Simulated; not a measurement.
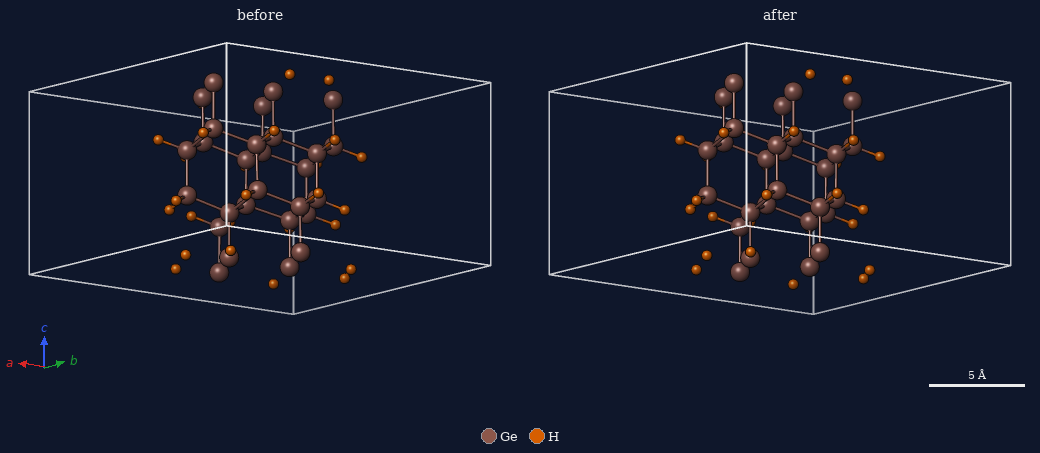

The structure of a wire of composition Ge28H26 before (left) and after (right) a relaxation, at one scale.

A ball-and-stick model of the cell of the calculation, with the vacuum cut short, seen from a free direction.

The calculation used an electronic-structure code, DFT, PBEsol, PAW, plane waves. Settings: plane-wave cutoff 420 eV; k-point mesh 1 × 1 × 3; no spin polarisation; atoms relaxed in a fixed cell; force threshold 0.03 eV/Å; at most 80 steps.

Describe what moved and what it gained.

An H atom moves most relative to the structure's centre: 0.15 Å. By element the largest moves are H 0.15 Å, Ge 0.08 Å. The cell stays as it was. Among the contacts that change: Ge–H 1.633 → 1.544 Å, Ge–Ge 2.507 → 2.433 Å, Ge–H 1.613 → 1.544 Å, Ge–Ge 2.517 → 2.451 Å. Among the angles between lasting bonds that change: Ge–Ge–Ge 105.7° → 108.8°, Ge–Ge–Ge 107.0° → 109.8°, Ge–Ge–Ge 111.6° → 108.9°. After 3 geometry steps the energy has fallen by 0.732 eV per cell of the calculation. The largest force component goes from 0.94 to 0.018 eV/Å. The run took 4.6 s on 1 × NVIDIA GB200 with 8 threads of Arm Neoverse-V2, peak memory 2.5 GiB.
